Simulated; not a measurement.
K2SnCl6

```
Sn K Cl
1.0
    10.35658    0.00000    0.00000
     0.00000   10.35658    0.00000
     0.00000    0.00000   10.35658
Sn K Cl
4 8 24
Direct
  0.00000 0.00000 0.00000
  0.50000 0.50000 0.00000
  0.50000 0.00000 0.50000
  0.00000 0.50000 0.50000
  0.25000 0.25000 0.25000
  0.75000 0.75000 0.25000
  0.75000 0.25000 0.75000
  0.25000 0.75000 0.75000
  0.75000 0.25000 0.25000
  0.25000 0.75000 0.25000
  0.25000 0.25000 0.75000
  0.75000 0.75000 0.75000
  0.23500 0.00000 0.00000
  0.73500 0.50000 0.00000
  0.73500 0.00000 0.50000
  0.23500 0.50000 0.50000
  0.00000 0.23500 0.00000
  0.50000 0.73500 0.00000
  0.50000 0.23500 0.50000
  0.00000 0.73500 0.50000
  0.76500 0.00000 0.00000
  0.26500 0.50000 0.00000
  0.26500 0.00000 0.50000
  0.76500 0.50000 0.50000
  0.50000 0.26500 0.00000
  0.00000 0.76500 0.00000
  0.00000 0.26500 0.50000
  0.50000 0.76500 0.50000
  0.00000 0.00000 0.23500
  0.50000 0.50000 0.23500
  0.50000 0.00000 0.73500
  0.00000 0.50000 0.73500
  0.50000 0.00000 0.26500
  0.00000 0.50000 0.26500
  0.00000 0.00000 0.76500
  0.50000 0.50000 0.76500
```

Space group Fm-3m; built by placing these elements on a known structure type; not relaxed (largest force 0.4 eV/Å).

Level of theory: DFT, PAW plane waves, PBE.

In a PAW calculation such maps are meaningful between the atoms, not at the nuclei.

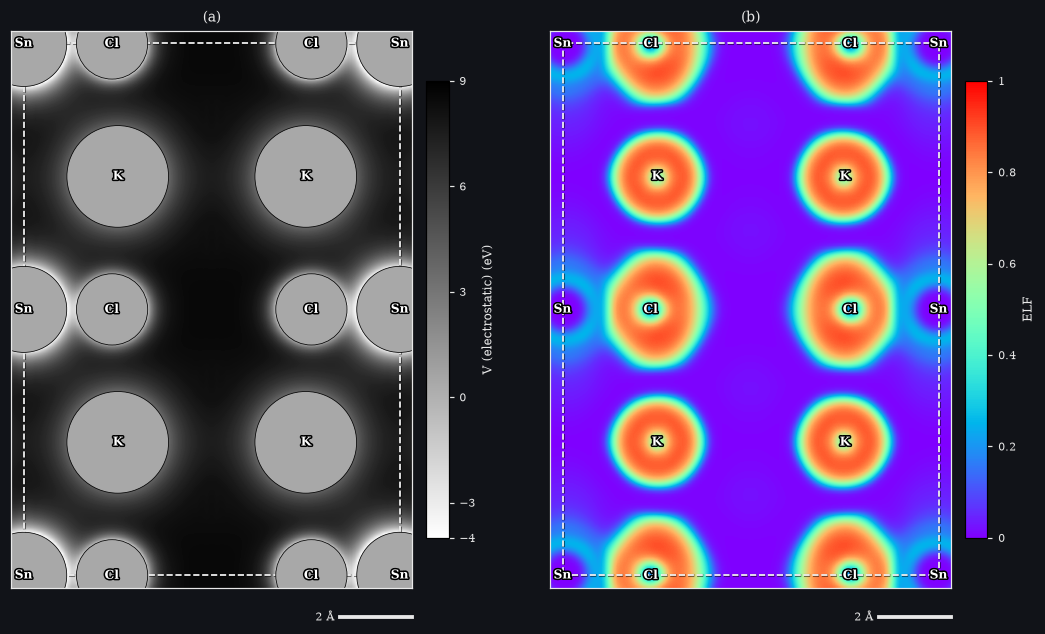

Figure 1. (a) electrostatic potential (local pseudopotential plus Hartree) felt by an electron; (b) ELF on the (101) plane of the conventional cell. Grey discs cover the atomic cores in the potential map.

**What does the map show?**

The plane passes through Sn, K and Cl nuclei.
Sn–Cl (2.43 Å): the ELF peaks at about 0.85 in the valence shell of Cl, 0.8 Å from its nucleus, and is about 0.45 at the midpoint.
K–Cl (3.66 Å): the ELF is about 0.05 at the midpoint (a closed-shell, largely ionic contact).
The features right at K lie inside the PAW spheres, where the map follows smoothed inner orbitals and isn't to be read closely.
Outside the cores the potential energy rises away from the atoms and is highest about 2.7 Å from the nearest atoms; its zero is arbitrary.

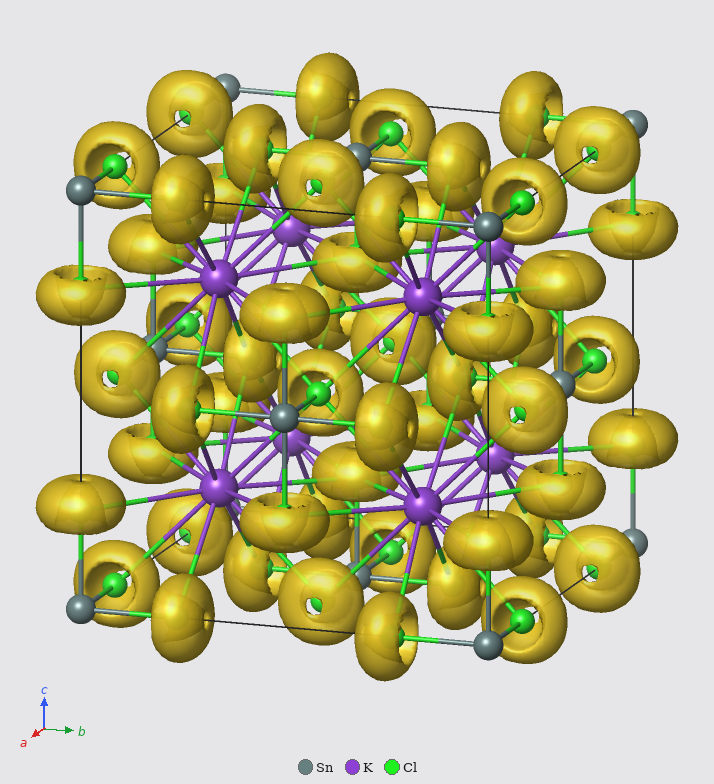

Figure 2. Isosurface of the ELF at 0.85 (yellow), seen slightly off an axis. Core shells are left out. Sticks mark near contacts.

**Where are the electrons localised?**

The ELF exceeds this value in 24 regions wrapped around Cl (the valence shell of each), counted in one cell of 36 atoms. Any copies at cell faces, edges or corners count once.

**Does the calculation give a band gap?**

It is gapped, with a Kohn–Sham gap of 2.8 eV at the computed k-points, an upper bound to the gap of this method.

**How much charge does the calculation move between the atoms?**

Electrons move from Sn and K towards Cl. Bader charges: Sn +2.01, K +0.90 and Cl −0.64 e.

Timing: the run behind this (9 atoms in its input) took 78 s (wall time) on one thread (processor not recorded). The program was a development build.
